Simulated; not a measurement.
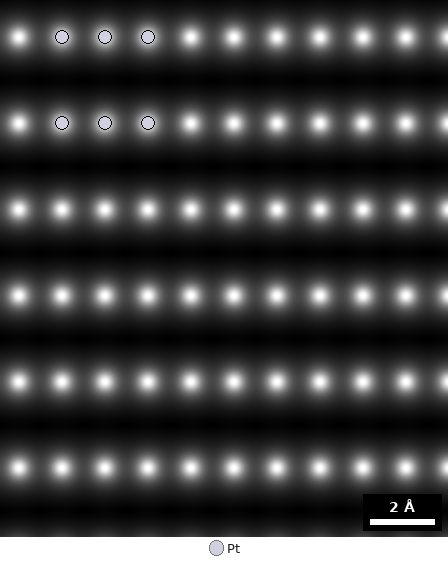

Projected-potential map of Pt (P6/mmm, No. 191) along [210]. Computed as the sum of neutral-atom potentials (tabulated electron scattering factors, B = 0.5 Å²) projected along the beam and smoothed by 0.25 Å; brighter is more positive. The display is stretched by a gamma of 0.6; percentages refer to the linear signal. Atomic positions: the end point of a relaxation with DFT PBE, scalar-relativistic, plane waves, PAW; the starting structure was generated, so it need not be a known form of this composition.

Coloured dots in one corner mark the columns of the model.

What can be read from this image?

Answer. The columns repeat on a rectangular net of 1.34 × 2.69 Å (plane group p2mm). All columns are alike (Pt). The shortest distance between visible columns is 1.34 Å in projection. Along the beam the structure repeats every 4.66 Å (by the cell; the image doesn't show it).

What mean inner potential do neutral atoms give for this crystal?

Answer. About 31 V (the sum of the forward scattering factors over the cell volume; bonding usually lowers the true value).

Run time: the PBE cell relaxation behind this took 45 s of wall time on one thread (processor not recorded). The program was a development build.
